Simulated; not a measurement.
Field-gradient calculation of CsI

System: CsI (2 atoms in the cell).
Method: DFT, PBE, plane waves, PAW, no spin polarisation.

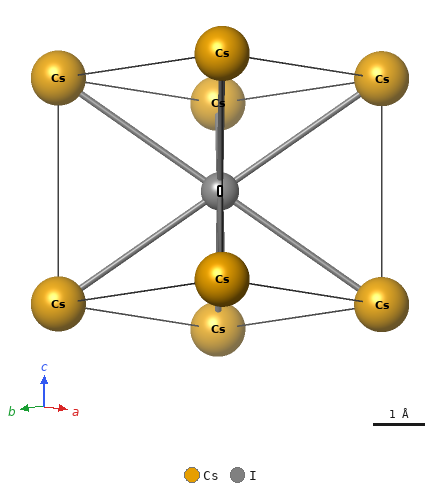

Figure 1. The structure (ball-and-stick view of the cell of the calculation, seen at an oblique angle). Near neighbours in the crystal (not all of them lie inside the picture): Cs has 8 I at 3.95 Å; I has 8 Cs at 3.95 Å.

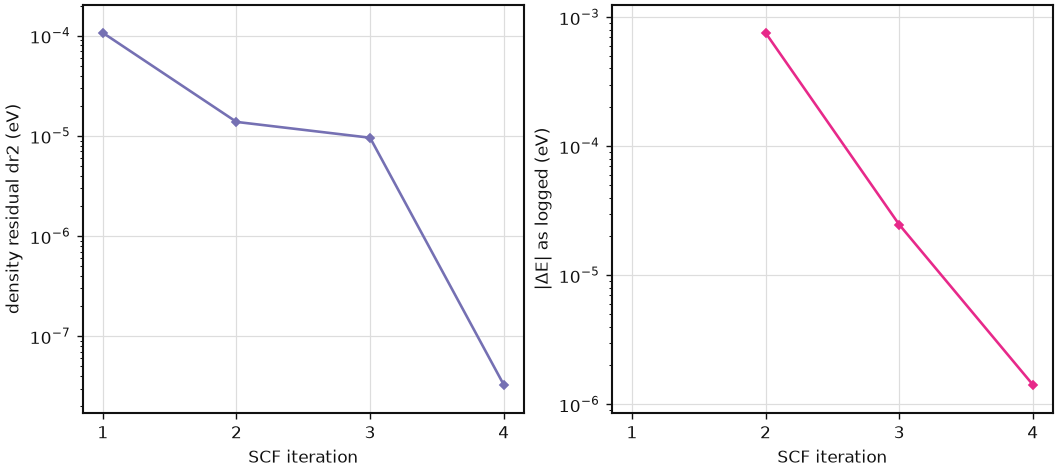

Figure 2. Convergence of the self-consistent field: density residual dr2 and size of the energy change against the SCF iteration. The residual falls at every step.

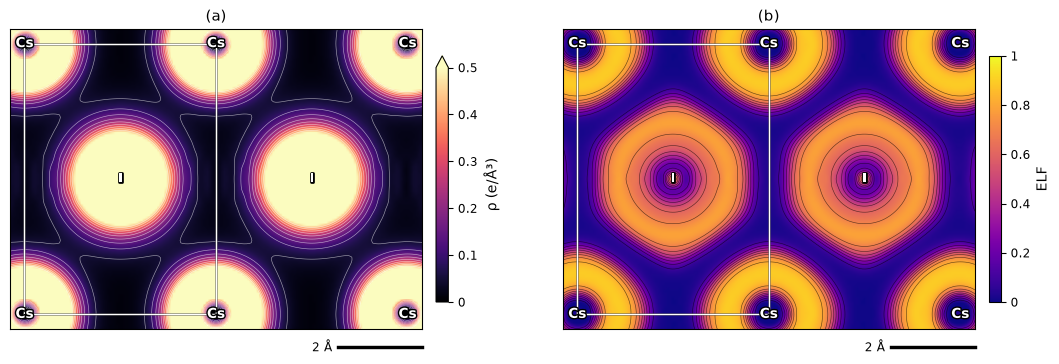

Figure 3. (a) valence electron density; (b) electron localisation function on the (11̄0) plane of the conventional cell. The section cuts through Cs and I sites. Cs–I (3.95 Å): ρ is about 0.06 e/Å³ halfway; the ELF peaks at about 0.80 in the valence shell of I, 1.3 Å from its nucleus, and drops to about 0.05 between the two atoms, which marks a closed-shell, largely ionic contact. Away from the nuclei the density in this plane falls to 0.01 e/Å³ at its lowest. The strong features right at Cs lie inside the PAW spheres (semicore, d or f shells) and say nothing about bonding. The plotted fields are those of the smooth pseudo-waves, so they aren't physical inside the PAW spheres.

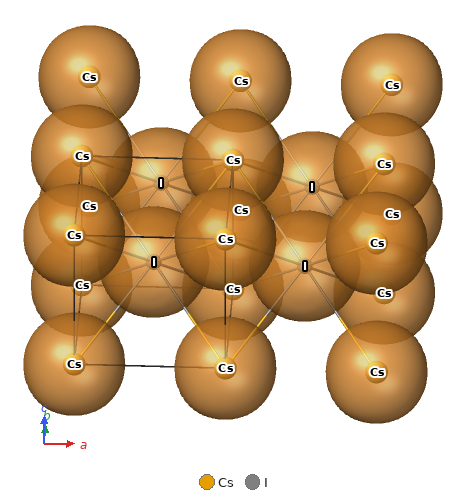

Figure 4. Isosurface of the valence pseudo-density at 0.1 e/Å³ (orange), seen at an oblique angle. Sticks mark near contacts. The outline is the cell set on symmetry axes. At this value the density breaks into separate islands; it holds about 90 % of the electrons treated as valence (semicore included). It is pinched off along the Cs–I (3.95 Å) contacts. On the grid the lowest density along these lines, outside the cores, is 0.05 e/Å³ (Cs–I, 3.95 Å).

These pictures come from the run below.

Input
```yaml
crystal:
  lattice:
    - [4.5667, 0.0, 0.0]
    - [0.0, 4.5667, 0.0]
    - [0.0, 0.0, 4.5667]
  atoms:
    - { symbol: Cs, position: [0.0, 0.0, 0.0] }
    - { symbol: I, position: [0.5, 0.5, 0.5] }
kpoints:
  mp_grid: { grid: [6, 6, 6] }
scf:
  occupations: { method: fermi_dirac, width: 0.02 }
  mixing: { algorithm: broyden, beta: 0.9, ndim: 16 }
hamiltonian:
  xc: pbe
  pseudopotentials: { kind: paw }
output:
  forces: true
  stress: true
  populations: true
  efg:
    quadrupole_moments_barn: { Cs: -0.00343, I: -0.68822 }
    contact_densities: true
  write_density: true
  write_potential: true
  elf: true
  volumetric_format: npy
basis:
  xc_grid: 3
```

Launched with:
```bash
dft run input.yaml --threads 1 --pin off --max-ram 2560MiB --backend cpu --events-out ev --progress --plain --runs-dir out
```

What the program printed
```
I, Cs: output.efg is read without spin–orbit coupling, which moves field gradients at and beside such atoms by some per cent and up to a factor of two; PAW files take it under magnetization.noncollinear and magnetization.spin_orbit
Engine: dft, x86_64-unknown-linux-gnu
Pseudopotentials: kind: paw
Pseudopotential: Cs, paw, valence charge 9, recommended cutoff 420 eV (normal), Cs.paw
Pseudopotential: I, paw, valence charge 17, recommended cutoff 420 eV (normal), I.paw
Functional definition: PBE
  parameter kappa = 0.804
  parameter beta = 0.06672455060314922
  exchange = pbe_x(kappa = kappa, mu = beta*pi^2/3)
  correlation = pbe_c(beta = beta)
Crystal: 2 atoms, lattice volume = 95.237 Å³
Basis set: ecut = 420 eV, 1863 PW (Γ), exchange–correlation on 96×96×96 points (27 copies of the dense FFT grid, shifted against one another)
Bands: 17, of which v1, the nominal top of the filled ones, is band 13 counted from 1 (12 counted from 0)
Symmetry: 48 space group operations
Space group: Pm-3m (ITA 221), of the structure as read, at distance tolerance 4.6e-5 Å
k-points: 20 of 216
Non-local potential: Cs, projectors of the file, l = 0: 3, l = 1: 2, l = 2: 2, l = 3: 2
Non-local potential: I, projectors of the file, l = 0: 2, l = 1: 2, l = 2: 2, l = 3: 2
PAW form: soft (Blöchl's): semilocal exchange-correlation on the pseudo side does not see the compensation charge
PAW one-centre angular grid: Cs, 194 points (default); XC on 64 Gauss nodes
PAW one-centre angular grid: I, 590 points (default); XC on 64 Gauss nodes
Initial density: superposition of atomic densities (neutral atoms: chi_scale 0, normalization atom), corrected by the library's trained network
Initial wavefunctions: pseudopotential atomic-orbital guess
Functional: x = pbe(κ = 0.804, μ = 0.2195149727645171), c = pbe(β = 0.06672455060314922)
SCF iter   1: F=—  HF=-13186.738346 eV  |F-HF|=—  |Δ(HF+E_count)|=         —  Δρ=3.74e-4  dr2=1.07e-4  ethr=1.77e-3  ⟨swp⟩=9.2  Hψ=2043  notcnv=0
preconditioner: auto → none  [insulator: Δε(μ)=3.900 eV  Ē_g=10.861 eV  σ=0.020 eV  W_gap=1.00  n_scr=18 (ndim 16)  ℏωp=14.2 eV  f_vac=0.025  D(μ)=0.00/eV (n_scr^D=0)  ε∞_Penn≈2.7]
SCF iter   2: F=—  HF=-13186.739102 eV  |F-HF|=—  |Δ(HF+E_count)|=   7.56e-4  Δρ=1.06e-4  dr2=1.38e-5  ethr=4.12e-7  ⟨swp⟩=3.1  Hψ=1007  notcnv=0  κ⁻¹=1.0e0(r=1)
SCF iter   3: F=—  HF=-13186.739127 eV  |F-HF|=—  |Δ(HF+E_count)|=   2.47e-5  Δρ=6.38e-5  dr2=9.59e-6  ethr=5.32e-8  ⟨swp⟩=2.7  Hψ=625  notcnv=0  κ⁻¹=1.9e-1(r=2)
SCF iter   4: F=-13186.739126 eV  HF=-13186.739126 eV  |F-HF|=1.83e-8  |Δ(HF+E_count)|=   1.42e-6  Δρ=6.31e-6  dr2=3.29e-8  ethr=3.85e-10  ⟨swp⟩=9.8  Hψ=2895  notcnv=0
SCF 1 converged in 4 iterations: F = -13186.739126 eV  dr2 = 3.29e-8
  greatest PAW one-centre occupation: 0.999 electrons in one spin orbital (limit 2), on the I atom at site 1 (counted from 0), in its partial waves of l = 2
SCF converged after 4 iterations
Stability not checked: this state was not tested for a lower state beside it, because the mixer in use, unlike msr1, does not test its closes by its own steps (another_mixer; see scf.mixing.algorithm and scf.lower_state_search)
Free energy (F): -13186.739126 eV
Harris-Foulkes:  -13186.739126 eV  (|F-HF|=1.83e-8)
Internal energy: -13186.739126 eV  (E = F + TS)
E sigma→0 (E₀):  -13186.739126 eV
Fermi energy:    5.939674 eV
--- Per-component energies (eV) ---
  E_band       = -434.277788
  E_kinetic    = 331.753029
  E_local      = -2447.950789  (includes V_loc(G=0)·N_el)
  E_nonlocal   = -60.042792
  E_hartree    = 1218.290062
  E_xc         = -303.040601
  E_vxc        = -255.934685  (∫ρ·V_xc dr)
  E_paw        = -9883.757929  (= ΣΔE_a)
  E_vpaw       = -438.690082  (= ΣTr[D̂ρ^β])
  E_aug_tail   = 0.000003  (compensation charges beyond the density's cutoff)
  E_ewald      = -2041.990108
  E_smearing   = -0.000000  (= −TS)
  E_closure    = 0.000000  (closes the sum)
  Σ components = -13186.739126   (vs F -13186.739126, Δ=0.00e0)
--- Forces (eV/Å), atoms counted from 1 ---
  atom   1  Cs    -0.00000000     0.00000000     0.00000000
  atom   2  I      0.00000000     0.00000000    -0.00000000
  max |Σ_I F_I| component: 1.72e-29 eV/Å
--- Stress (GPa, compression-positive) ---
        0.753857       0.000000       0.000000
        0.000000       0.753857       0.000000
        0.000000       0.000000       0.753857
  P = ⅓ Tr σ = 0.7539 GPa (7.539 kbar)
--- PAW observables at the nuclei: V_zz in 10²¹ V/m², potentials from the cell's mean, atoms counted from 1 ---
  atom   1  Cs V_zz =    -0.000000   η = 0.0000   by run symmetry: forbidden   C_q = +0.0000 MHz
            electrostatic potential = -9373.410969 V   contact ρ = 1900604.744434 e/Å³
  atom   2  I  V_zz =    +0.000000   η = 0.0000   by run symmetry: forbidden   C_q = -0.0000 MHz
            electrostatic potential = -8887.315913 V   contact ρ = 1603916.085391 e/Å³
--- Band table (eV; the first three rows and the last of 20) ---
  k-point 0: bands = ["-38.9059", "-38.9059", "-38.9059", "-38.9045", "-38.9045", "-16.3863", "-6.6703", "-3.0907", "-3.0907", "-3.0907", "3.8964", "3.8964", "3.8964", "7.8714", "8.1779", "8.1779", "11.7670"]
  k-point 1: bands = ["-38.9059", "-38.9059", "-38.9059", "-38.9045", "-38.9044", "-16.3802", "-6.6726", "-3.1306", "-3.0749", "-3.0749", "3.4281", "3.8599", "3.8599", "8.3423", "8.4413", "8.7889", "11.6737"]
  k-point 2: bands = ["-38.9059", "-38.9059", "-38.9059", "-38.9045", "-38.9043", "-16.3678", "-6.6796", "-3.1983", "-3.0430", "-3.0430", "2.7217", "3.7845", "3.7845", "8.7967", "9.6136", "10.0850", "11.4577"]
  k-point 19: bands = ["-38.9060", "-38.9060", "-38.9060", "-38.9042", "-38.9042", "-16.3183", "-6.3966", "-3.3421", "-3.3421", "-3.3421", "2.6827", "2.6827", "2.6827", "11.1702", "11.1702", "11.1702", "11.8555"]
--- Löwdin populations: 2 sites ---
  site symbol       q [e]
     0     Cs      8.2732
     1      I     17.6494
  spilling = 0.002977 (of n_electrons = 26.000000)
```

File populations.tsv
```
# site	symbol	l	j	q
# orbitals = lowdin
# n_electrons = 26.000000
# spilling = 0.002977
0	Cs	0_5S	-	1.965486
0	Cs	0_6S	-	0.333134
0	Cs	1_5P	-	5.974536
1	I	0_5S	-	1.923973
1	I	1_5P	-	5.725627
1	I	2_4D	-	9.999848
```

File rho_z.tsv
```
# z_ang	rho[e/angstrom^3]
# format = dft-planar-average/11
# lattice	4.566700000	0.000000000	0.000000000
# lattice	0.000000000	4.566700000	0.000000000
# lattice	0.000000000	0.000000000	4.566700000
# sites	2
# site	55	0.000000000	0.000000000	0.000000000
# site	53	2.283350000	2.283350000	2.283350000
0.000000	2.160884e-1
0.142709	2.166153e-1
0.285419	2.165663e-1
0.428128	2.114015e-1
0.570837	1.969613e-1
0.713547	1.733913e-1
0.856256	1.471455e-1
0.998966	1.270164e-1
1.141675	1.196543e-1
1.284384	1.270543e-1
1.427094	1.480078e-1
1.569803	1.832309e-1
1.712512	2.600624e-1
1.855222	4.064290e-1
1.997931	5.899017e-1
2.140641	7.388776e-1
2.283350	7.953458e-1
2.426059	7.388776e-1
2.568769	5.899017e-1
2.711478	4.064290e-1
2.854188	2.600624e-1
2.996897	1.832309e-1
3.139606	1.480078e-1
3.282316	1.270543e-1
3.425025	1.196543e-1
3.567734	1.270164e-1
3.710444	1.471455e-1
3.853153	1.733913e-1
3.995862	1.969613e-1
4.138572	2.114015e-1
4.281281	2.165663e-1
4.423991	2.166153e-1
```

Summary

- outcome: converged
- space group (tolerance 0.01 Å): Pm-3m (221)
- electrons treated: 26
- free energy: −13186.7391 eV
- Fermi energy: 5.940 eV
- gap on the k-point mesh: 3.89 eV
- pressure: 0.75 GPa
- field gradient V_zz (10²¹ V/m²): zero at all sites
- largest force (length of the vector): under 0.001 eV/Å
- hardware: 1 thread of an x86-64 CPU, shared host
- wall time: 2.5 s
- peak memory: 0.49 GiB

Settings noted for this run: basis.xc_grid = 3, scf.mixing.algorithm = "broyden", scf.mixing.beta = 0.9, scf.mixing.ndim = 16. Warnings of the run: the field gradients leave out spin–orbit coupling.
